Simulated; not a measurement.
The calculation's input:

```
crystal:
  lattice:
    - [6.0858008807, 0.0, 0.0]
    - [0.0, 6.0858008807, 0.0]
    - [0.0, 0.0, 5.9588972653]
  atoms:
    - { symbol: Nb, position: [0.0, 0.0, 0.0] }
    - { symbol: Nb, position: [0.5, 0.5, 0.0] }
    - { symbol: S, position: [0.3632580274, 0.8632580274, 0.0] }
    - { symbol: S, position: [0.1367419726, 0.3632580274, 0.0] }
    - { symbol: S, position: [0.6367419726, 0.1367419726, 0.0] }
    - { symbol: S, position: [0.8632580274, 0.6367419726, 0.0] }
    - { symbol: Br, position: [0.1771475887, 0.6771475887, 0.5] }
    - { symbol: Br, position: [0.3228524113, 0.1771475887, 0.5] }
    - { symbol: Br, position: [0.8228524113, 0.3228524113, 0.5] }
    - { symbol: Br, position: [0.6771475887, 0.8228524113, 0.5] }
basis:
  ecutwfc: 420
kpoints:
  mp_grid: { grid: [6, 6, 6] }
hamiltonian:
  xc: pbesol
scf:
  occupations: { method: gaussian, width: 0.1 }
output:
  forces: true
  stress: true
  eigenvalues: true
  write_density: true
  write_potential: true
  elf: true
  volumetric_format: npy
relax:
  adjacent_minimum: "off"
  f_tol: 0.01
  max_steps: 80
  cell: { stress_tol: 0.05 }
```

Launched as:

```sh
dft run input.yaml --threads 1 --pin off --max-ram 2560MiB --backend cpu --events-out ev --progress --plain --runs-dir out
```

Below, planes, directions and counts refer to the conventional cell (a = 6.10 Å, b = 6.10 Å, c = 5.96 Å, α = 90.00°, β = 90.00°, γ = 90.00°).

The fields are those of the run's last geometry, not of the input's.

Space group P4/mbm; started from the MgSc2Ga2_127 prototype, which need not be the ambient phase.

Computed with DFT PBEsol, scalar-relativistic, plane waves, PAW.

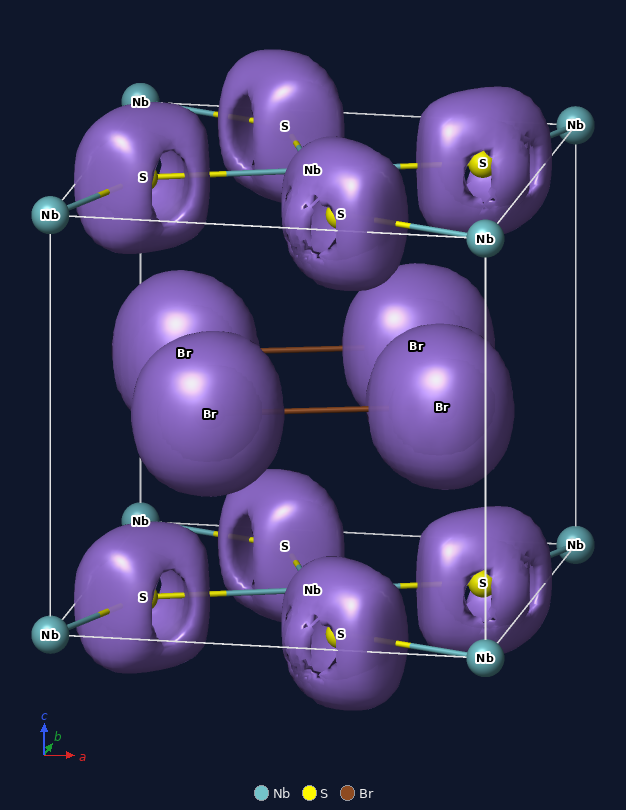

NbS₂Br₂. Isosurface of the ELF at 0.8 (purple), seen slightly off an axis. Only the valence region is drawn (cores and ρ < 0.01 e/Å³ removed). Sticks mark near contacts.

Core electrons are frozen (PAW), and the valence fields are smoothed inside the atomic spheres.

Q: What do the ELF domains correspond to?

A: The ELF exceeds this value in four regions wrapped around Br (the valence shell of each) and four regions wrapped around S (the valence shell of each), counted in one cell of 10 atoms. Any copies at cell faces, edges or corners count once. Along the contacts the grid gives the following. Nb–S (2.36 Å): the ELF peaks at about 0.85 in the valence shell of S, 0.8 Å from its nucleus, and is about 0.35 at the midpoint. S–S (2.38 Å): the ELF peaks at about 0.85 in the valence shell of S, 0.8 Å from its nucleus, and drops to about 0.65 between the two atoms.

Cost: the PBEsol cell relaxation behind this (10 atoms in its input) took 4.5 min on one thread of Arm Neoverse V1, with a peak memory of 0.65 GiB. The host was shared with other jobs. The program was a development build.
